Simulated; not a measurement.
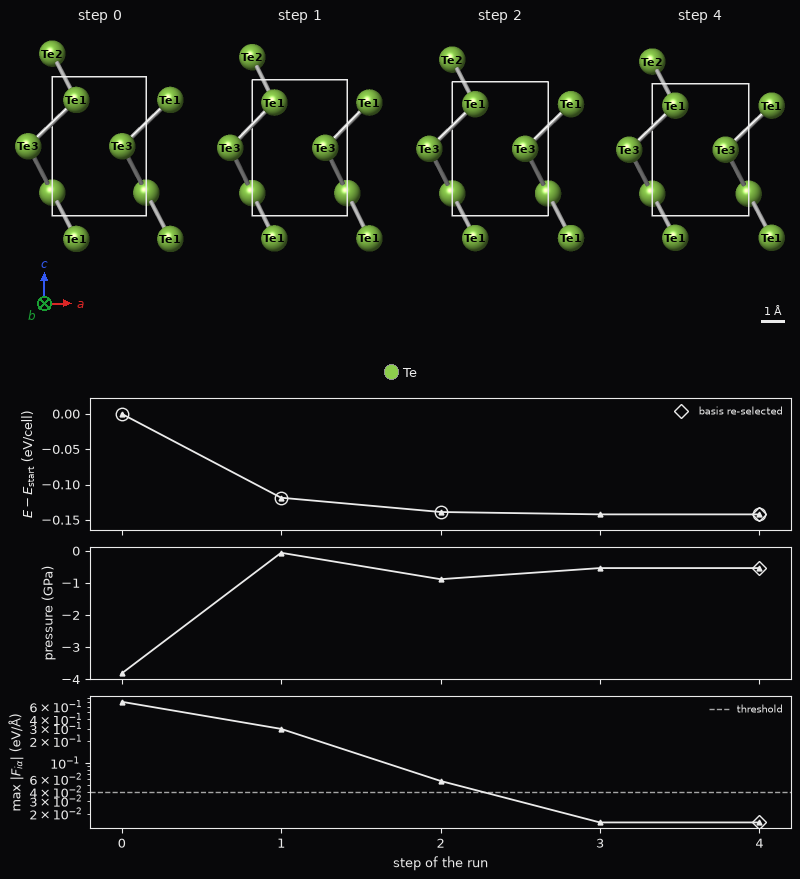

Frames of a relaxation of a crystal of Te (built on the trigonal type), marked on the history of the run. Style: ball-and-stick. Shown: the cell of the calculation, along the b axis.

Case: volume 39.180 Å^3/atom.

All numbers below come from DFT HSE06, scalar-relativistic, plane waves, PAW. (plane-wave cutoff 600 eV; k-point mesh 6 × 6 × 4; occupations gaussian; smearing width 0.05 eV; no spin polarisation; cell relaxed at fixed volume; force threshold 0.04 eV/Å; at most 40 steps)

### Describe the path.

The largest moves relative to the cell, 0.082 Å, are those of Te1, Te2 and Te3. Te3 goes along [1 1 0]. The drawn cell changes at constant volume: a = b 4.732 → 4.853 Å (+2.5 %), c 6.060 → 5.764 Å (−4.9 %). Among the contacts that change: Te1–Te2 2.911 → 2.779 Å. The space group stays P3_121 (No. 152). Over 3 accepted moves (4 points after the start) the energy falls by 0.142 eV per cell of the calculation. The largest force component goes from 0.7 to 0.015 eV/Å. The pressure goes from −3.82 to −0.54 GPa. The SCF was repeated once at an unchanged geometry on a basis and grid sized afresh for the cell, which shifted the energy by less than 0.05 meV per cell of the calculation at most. Cost: 6.5 min on 4 threads of Arm Neoverse V2, on a shared host, peak memory 5.7 GiB. Energy changes below include the shifts from bases selected anew. From step 0 to 1: Te atoms move most (0.11 Å), energy −0.119 eV per cell of the calculation. From step 1 to 2: Te atoms move most (0.03 Å), energy −20.2 meV per cell of the calculation. From step 2 to 4: energy −3.4 meV per cell of the calculation.

```tsv
step	E − E(0), meV/atom	largest force component, eV/Å	pressure, GPa	note
0	0.00	0.7019	-3.82	
1	-39.55	0.2966	-0.06	
2	-46.28	0.0567	-0.88	
3	-47.40	0.0152	-0.54	
4	-47.40	0.0152	-0.54	same geometry, new basis
```
